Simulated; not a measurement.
GaN: density-of-states calculation

The run: density-of-states calculation of GaN (disordered cell, 12 atoms in the cell). Method and program: DFT PBE, scalar-relativistic, plane waves, PAW, no spin polarisation.

It belongs to a series of runs on one base structure; here: atoms packed at random at 1.08 times the crystal's volume, relaxed. Figures and captions count atoms from 1; the log counts them from 0 in places.

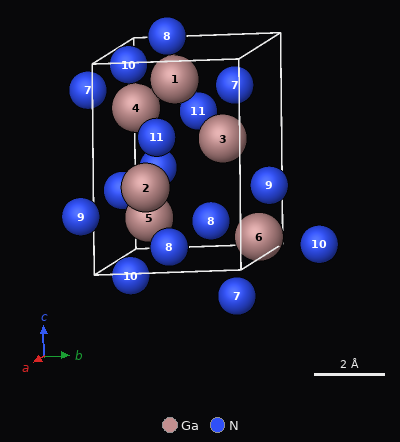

*The input geometry (spheres-only view of the reduced cell, seen slightly off an axis; bonded neighbours outside the cell are drawn too; atoms are numbered from 1 in the order of the input). An atom can appear more than once, as a periodic image.*

Results in brief

| quantity | value |
| --- | --- |
| outcome | converged |
| electrons treated | 108 |
| free energy | −25005.4982 eV |
| Fermi energy | 9.220 eV |
| gap on the k-point mesh | 1.31 eV |
| pressure | −0.06 GPa |
| largest force (length of the vector) | 0.021 eV/Å |
| hardware | 2 threads of Intel Xeon @ 2.50GHz (Skylake/Cascade Lake), 189 GiB of memory available, shared host |
| wall time | 51 s (CPU time 99 s) |
| peak memory | 0.7 GiB |

Input file
```yaml
crystal:
  lattice:
    - [4.862024, -1.841411, 0.993043]
    - [-1.935382, 7.27741, -0.697651]
    - [0.888025, -0.506082, 4.869648]
  atoms:
    - { symbol: Ga, position: [0.3979044272, 0.8913742092, 0.8100779813] }
    - { symbol: Ga, position: [0.7433125575, 0.4007498582, 0.9534800154] }
    - { symbol: Ga, position: [0.2299580089, 0.5441802504, 0.3057932557] }
    - { symbol: Ga, position: [0.8704468044, 0.7236514265, 0.4765857744] }
    - { symbol: Ga, position: [0.4189459865, 0.1978026742, 0.4506662697] }
    - { symbol: Ga, position: [0.918156498, 0.049047233, 0.1070604439] }
    - { symbol: "N", position: [0.6125170609, 0.8088466862, 0.4192029113] }
    - { symbol: "N", position: [0.6534343197, 0.1262643635, 0.051174999] }
    - { symbol: "N", position: [0.2862923291, 0.306577871, 0.2360468122] }
    - { symbol: "N", position: [0.1274124004, 0.9585101183, 0.7219206267] }
    - { symbol: "N", position: [0.1089149748, 0.6515812514, 0.0791796811] }
    - { symbol: "N", position: [0.7748456302, 0.4507311192, 0.586829669] }
basis:
  ecutwfc: 420
kpoints:
  mp_grid: { grid: [6, 4, 5] }
hamiltonian:
  xc: pbe
scf:
  occupations: { method: gaussian, width: 0.02 }
  n_extra_bands: 8
output:
  forces: true
  stress: true
  eigenvalues: true
  populations: true
  dos:
    method: { smearing: { sigma: 0.1, scheme: gaussian } }
    projected: true
    de: 0.02
  write_density: true
  write_potential: true
  elf: true
  volumetric_format: npy
```

Command:
```bash
dft run input.yaml --threads 2 --pin off --max-ram 5120MiB --backend cpu --events-out ev --progress --plain --runs-dir out
```

Output
```
scf.n_extra_bands = 8 over 54 filled bands (N_el = 108.0): the run solves 62 bands
Engine: dft, x86_64-unknown-linux-gnu
Pseudopotentials: kind: paw
Pseudopotential: Ga, paw, valence charge 13, recommended cutoff 420 eV (normal), Ga.paw
Pseudopotential: N, paw, valence charge 5, recommended cutoff 420 eV (normal), N.paw
Functional definition: PBE
  parameter kappa = 0.804
  parameter beta = 0.06672455060314922
  exchange = pbe_x(kappa = kappa, mu = beta*pi^2/3)
  correlation = pbe_c(beta = beta)
Crystal: 12 atoms, lattice volume = 148.927 Å³
Basis set: ecut = 420 eV, 2935 PW (Γ), exchange–correlation on 72×108×72 points (8 copies of the dense FFT grid, shifted against one another)
Bands: 62, of which v1, the nominal top of the filled ones, is band 54 counted from 1 (53 counted from 0)
Symmetry: 1 space group operations
Space group: P1 (ITA 1), of the structure as read, at distance tolerance 5.3e-5 Å
k-points: 62 of 120 (time reversal used)
Non-local potential: Ga, projectors of the file, l = 0: 2, l = 1: 2, l = 2: 3, l = 3: 1
Non-local potential: N, projectors of the file, l = 0: 2, l = 1: 2, l = 2: 1
PAW form: soft (Blöchl's): semilocal exchange-correlation on the pseudo side does not see the compensation charge
PAW one-centre angular grid: Ga, 590 points (default); XC on 64 Gauss nodes
PAW one-centre angular grid: N, 110 points (default); XC on 64 Gauss nodes
Initial density: superposition of atomic densities (neutral atoms: chi_scale 0, normalization atom), corrected by the library's trained network
Initial wavefunctions: pseudopotential atomic-orbital guess
Functional: x = pbe(κ = 0.804, μ = 0.2195149727645171), c = pbe(β = 0.06672455060314922)
SCF iter   1: F=—  HF=-25005.497179 eV  |F-HF|=—  |Δ(HF+E_count)|=         —  Δρ=1.91e-3  dr2=3.93e-3  ethr=1.77e-3  ⟨swp⟩=6.4  Hψ=13722  notcnv=0
preconditioner: auto → Resta (q_TF=auto, 2.586 Å⁻¹)  ε∞=5.3  [insulator: Δε(μ)=1.293 eV  Ē_g=15.292 eV  σ=0.020 eV  W_gap=1.00  n_scr=44 (ndim 8)  ℏωp=31.6 eV  f_vac=0.054  D(μ)=0.00/eV (n_scr^D=0)  ε∞_Penn≈5.3]
SCF iter   2: F=—  HF=-25005.497563 eV  |F-HF|=—  |Δ(HF+E_count)|=   3.84e-4  Δρ=9.33e-4  dr2=7.38e-4  ethr=3.63e-6  ⟨swp⟩=2.0  Hψ=8134  notcnv=0  defer=157
SCF iter   3: F=—  HF=-25005.497997 eV  |F-HF|=—  |Δ(HF+E_count)|=   4.33e-4  Δρ=3.64e-4  dr2=1.94e-4  ethr=6.83e-7  ⟨swp⟩=2.0  Hψ=5433  notcnv=0  defer=157
SCF iter   4: F=—  HF=-25005.498103 eV  |F-HF|=—  |Δ(HF+E_count)|=   1.07e-4  Δρ=1.12e-4  dr2=2.55e-5  ethr=1.80e-7  ⟨swp⟩=2.2  Hψ=6118  notcnv=0  defer=157
SCF iter   5: F=—  HF=-25005.498170 eV  |F-HF|=—  |Δ(HF+E_count)|=   6.68e-5  Δρ=5.31e-5  dr2=6.23e-6  ethr=2.36e-8  ⟨swp⟩=2.0  Hψ=6186  notcnv=0  defer=157
SCF iter   6: F=—  HF=-25005.498177 eV  |F-HF|=—  |Δ(HF+E_count)|=   6.92e-6  Δρ=2.86e-5  dr2=1.43e-6  ethr=5.76e-9  ⟨swp⟩=2.0  Hψ=6979  notcnv=0  defer=157
SCF iter   7: F=—  HF=-25005.498177 eV  |F-HF|=—  |Δ(HF+E_count)|=   7.53e-8  Δρ=1.04e-5  dr2=1.98e-7  ethr=1.32e-9  ⟨swp⟩=2.0  Hψ=6945  notcnv=0  defer=157
SCF iter   8: F=-25005.498177 eV  HF=-25005.498177 eV  |F-HF|=7.74e-9  |Δ(HF+E_count)|=   1.55e-7  Δρ=2.65e-6  dr2=1.53e-8  ethr=9.26e-11  ⟨swp⟩=14.0  Hψ=27203  notcnv=0
SCF 1 converged in 8 iterations: F = -25005.498177 eV  dr2 = 1.53e-8
  greatest PAW one-centre occupation: 0.996 electrons in one spin orbital (limit 2), on the Ga atom at site 1 (counted from 0), in its partial waves of l = 2
```

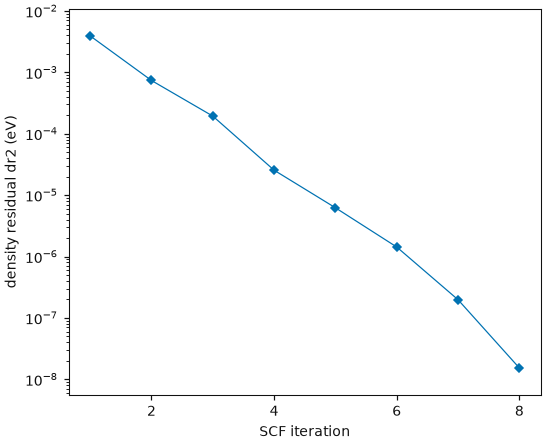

*Convergence of the self-consistent field: density residual dr2 against the SCF iteration.*

The residual falls at every step.

```
SCF converged after 8 iterations
Free energy (F): -25005.498177 eV
Harris-Foulkes:  -25005.498177 eV  (|F-HF|=7.74e-9)
Internal energy: -25005.498177 eV  (E = F + TS)
E sigma→0 (E₀):  -25005.498177 eV
Fermi energy:    9.220308 eV
--- Per-component energies (eV) ---
  E_band       = -156.064413
  E_kinetic    = 1474.059640
  E_local      = -12632.642413  (includes V_loc(G=0)·N_el)
  E_nonlocal   = 2845.778155
  E_hartree    = 5790.812318
  E_xc         = -769.464149
  E_vxc        = -800.284152  (∫ρ·V_xc dr)
  E_paw        = -12721.808966  (= ΣΔE_a)
  E_vpaw       = -2624.596167  (= ΣTr[D̂ρ^β])
  E_aug_tail   = -0.000019  (compensation charges beyond the density's cutoff)
  E_ewald      = -8992.232743
  E_smearing   = -0.000000  (= −TS)
  E_closure    = 0.000000  (closes the sum)
  Σ components = -25005.498177   (vs F -25005.498177, Δ=0.00e0)
--- Forces (eV/Å), atoms counted from 1 ---
  atom   1  Ga     0.01032301    -0.00003171     0.00636119
  atom   2  Ga     0.00902778    -0.00635740     0.01384452
  atom   3  Ga    -0.00467131     0.00624497    -0.00429514
  atom   4  Ga     0.00602061    -0.01468792    -0.00433375
  atom   5  Ga    -0.00142699     0.00679654    -0.00451698
  atom   6  Ga     0.00702332    -0.00457631     0.00961113
  atom   7  N     -0.00579848     0.00773503     0.00047207
  atom   8  N     -0.00441575     0.01844410    -0.00850822
  atom   9  N      0.00188498    -0.01772848    -0.00000208
  atom  10  N     -0.00771581    -0.00469709    -0.00193625
  atom  11  N     -0.00185632     0.00262038     0.00304973
  atom  12  N     -0.00837891     0.00621513    -0.00976653
  max |Σ_I F_I| component: 2.28e-5 eV/Å
--- Stress (GPa, compression-positive) ---
       -0.069829       0.072137      -0.065912
        0.072137      -0.091372       0.011325
       -0.065912       0.011325      -0.027893
  P = ⅓ Tr σ = -0.0630 GPa (-0.630 kbar)
--- Band table (eV; the first three rows and the last of 62) ---
  k-point 0: bands = ["-7.2902", "-6.4837", "-6.3321", "-6.2626", "-6.2443", "-6.1965", "-5.1481", "-5.0890", "-5.0568", "-5.0457", "-5.0176", "-4.9772", "-4.9713", "-4.9427", "-4.9296", "-4.9073", "-4.9008", "-4.8866", "-4.8694", "-4.8533", "-4.8405", "-4.8090", "-4.7980", "-4.7778", "-4.7753", "-4.7238", "-4.7168", "-4.6806", "-4.6658", "-4.6409", "-4.5954", "-3.6963", "-3.5759", "-3.1810", "-2.9809", "-2.4014", "2.1729", "2.3674", "2.9991", "3.2143", "3.3961", "4.4641", "4.6080", "5.2261", "5.4077", "5.6043", "5.9226", "6.3932", "6.5440", "7.2260", "7.5101", "8.2969", "8.4880", "8.5672", "9.8735", "12.7710", "13.4447", "14.1534", "14.5471", "14.7535", "15.0519", "15.4660"]
  k-point 1: bands = ["-7.1663", "-6.4909", "-6.3734", "-6.2623", "-6.2350", "-6.2027", "-5.1370", "-5.0820", "-5.0654", "-5.0432", "-5.0203", "-4.9917", "-4.9712", "-4.9416", "-4.9315", "-4.9123", "-4.8919", "-4.8808", "-4.8656", "-4.8492", "-4.8265", "-4.8098", "-4.7879", "-4.7786", "-4.7519", "-4.7221", "-4.7140", "-4.6812", "-4.6670", "-4.6394", "-4.5929", "-3.7535", "-3.5646", "-3.2674", "-3.0643", "-2.5153", "1.9440", "2.5404", "2.6866", "2.9975", "3.6362", "4.3049", "4.8920", "5.2298", "5.6211", "6.1901", "6.2545", "6.6294", "6.7266", "7.0521", "7.5239", "7.6887", "8.1948", "8.3509", "10.9414", "12.9596", "13.5534", "13.7541", "14.1201", "14.5165", "14.6538", "15.4803"]
  k-point 2: bands = ["-6.8806", "-6.5247", "-6.4838", "-6.2681", "-6.2303", "-6.2023", "-5.1234", "-5.0898", "-5.0541", "-5.0345", "-5.0122", "-4.9917", "-4.9716", "-4.9482", "-4.9363", "-4.9217", "-4.8912", "-4.8847", "-4.8675", "-4.8277", "-4.8172", "-4.8052", "-4.7895", "-4.7671", "-4.7372", "-4.7159", "-4.6984", "-4.6721", "-4.6360", "-4.6100", "-4.5584", "-4.1352", "-3.5622", "-3.3139", "-3.0532", "-2.6852", "1.7743", "1.9803", "2.4734", "3.1670", "4.0349", "4.5513", "5.0751", "5.4737", "5.8072", "6.1770", "6.5889", "6.8641", "7.0332", "7.2175", "7.3587", "7.6421", "7.9216", "8.1388", "12.0948", "12.7028", "13.0481", "13.4799", "14.0381", "14.6061", "15.0200", "15.2295"]
  k-point 61: bands = ["-6.7117", "-6.5422", "-6.4194", "-6.3841", "-6.2322", "-6.1917", "-5.1194", "-5.0941", "-5.0628", "-5.0324", "-5.0049", "-4.9818", "-4.9770", "-4.9548", "-4.9319", "-4.9050", "-4.8935", "-4.8777", "-4.8521", "-4.8419", "-4.8286", "-4.8060", "-4.7824", "-4.7485", "-4.7377", "-4.7229", "-4.6872", "-4.6834", "-4.6555", "-4.6099", "-4.4450", "-4.1977", "-3.6391", "-3.3701", "-3.1802", "-2.8324", "1.7346", "1.9787", "2.6526", "3.4178", "3.7213", "4.4287", "4.9904", "5.4128", "5.9641", "6.3789", "6.5658", "6.8525", "7.1086", "7.2904", "7.5624", "7.7031", "7.9709", "8.2144", "12.4399", "12.6672", "13.0516", "13.3656", "14.0578", "14.5024", "15.0619", "15.3125"]
--- Löwdin populations: 12 sites ---
  site symbol       q [e]
     0     Ga     12.2448
     1     Ga     12.2318
     2     Ga     12.2238
     3     Ga     12.2285
     4     Ga     12.2323
     5     Ga     12.2355
     6      N      5.7080
     7      N      5.7356
     8      N      5.7331
     9      N      5.7172
    10      N      5.7279
    11      N      5.7359
  spilling = 0.002276 (of n_electrons = 108.000000)
```

File populations.tsv
```
# site	symbol	l	j	q
# orbitals = lowdin
# n_electrons = 108.000000
# spilling = 0.002276
0	Ga	0_4S	-	0.842577
0	Ga	1_4P	-	1.422463
0	Ga	2_3D	-	9.979769
1	Ga	0_4S	-	0.832008
1	Ga	1_4P	-	1.422641
1	Ga	2_3D	-	9.977102
2	Ga	0_4S	-	0.849549
2	Ga	1_4P	-	1.394484
2	Ga	2_3D	-	9.979726
3	Ga	0_4S	-	0.848680
3	Ga	1_4P	-	1.400081
3	Ga	2_3D	-	9.979700
4	Ga	0_4S	-	0.841037
4	Ga	1_4P	-	1.412153
4	Ga	2_3D	-	9.979077
5	Ga	0_4S	-	0.852803
5	Ga	1_4P	-	1.401232
5	Ga	2_3D	-	9.981495
6	N	0_2S	-	1.451376
6	N	1_2P	-	4.256611
7	N	0_2S	-	1.432996
7	N	1_2P	-	4.302568
8	N	0_2S	-	1.440044
8	N	1_2P	-	4.293084
9	N	0_2S	-	1.433911
9	N	1_2P	-	4.283269
10	N	0_2S	-	1.442541
10	N	1_2P	-	4.285333
11	N	0_2S	-	1.426791
11	N	1_2P	-	4.309097
```

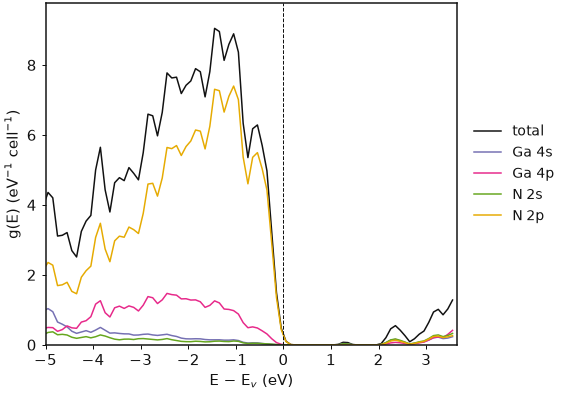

*Density of states (projected on Löwdin-orthogonalised atomic shells), with energies from the valence-band top.*

There is a gap of 1.31 eV on the k-point mesh.

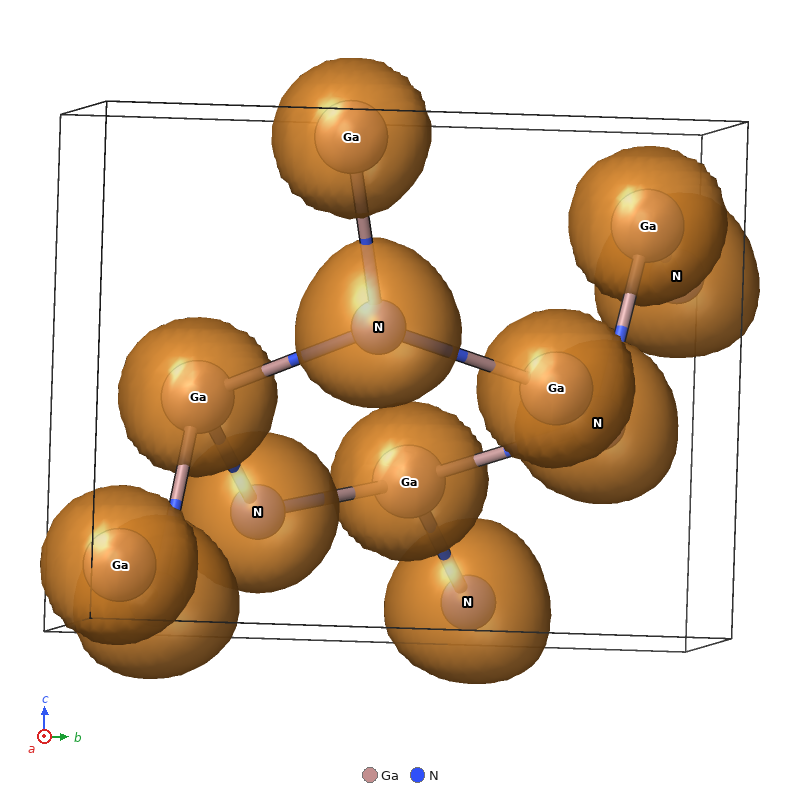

*Isosurface of the valence electron density at 1 e/Å³ (orange), seen at an oblique angle. Sticks mark near contacts. The outline is the calculation cell.*

At this value the density breaks into separate islands; it holds about 70 % of the electrons treated as valence (semicore included). It is pinched off along the Ga–N (1.87 Å), Ga–N (1.92 Å), Ga–N (1.98 Å) and Ga–N (2.03 Å) contacts. On the grid the lowest density along these lines, outside the cores, is 0.83 e/Å³ (Ga–N, 1.87 Å), 0.76 e/Å³ (Ga–N, 1.92 Å), 0.68 e/Å³ (Ga–N, 1.98 Å) and 0.61 e/Å³ (Ga–N, 2.03 Å). Core electrons are frozen (PAW), so the fields are smoothed inside the atomic spheres.

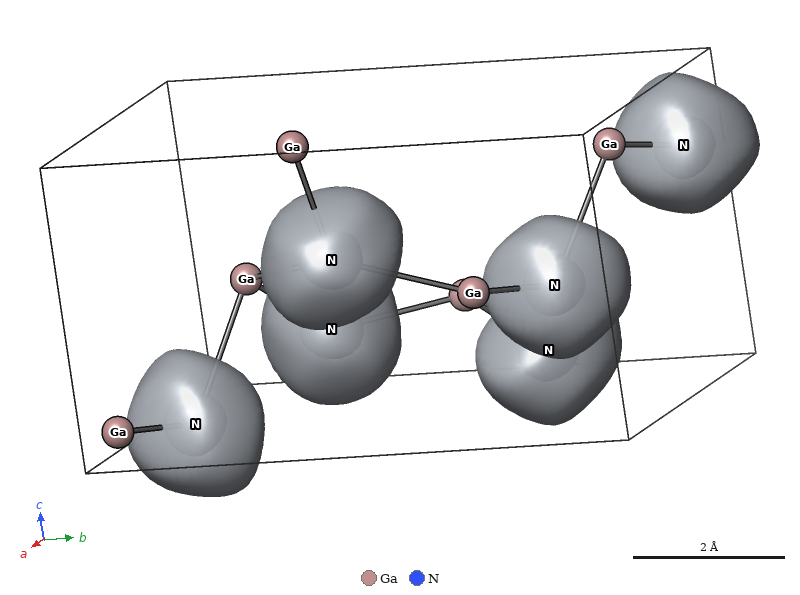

*Isosurface of the ELF at 0.65 (grey), seen slightly off an axis. Only the valence region is drawn (cores and ρ < 0.01 e/Å³ removed). Sticks mark near contacts. The outline is the calculation cell.*

Values along the shortest contacts: Ga–N (1.87 Å): the ELF is about 0.50 at the midpoint. Ga–N (1.92 Å): the ELF is about 0.50 at the midpoint.
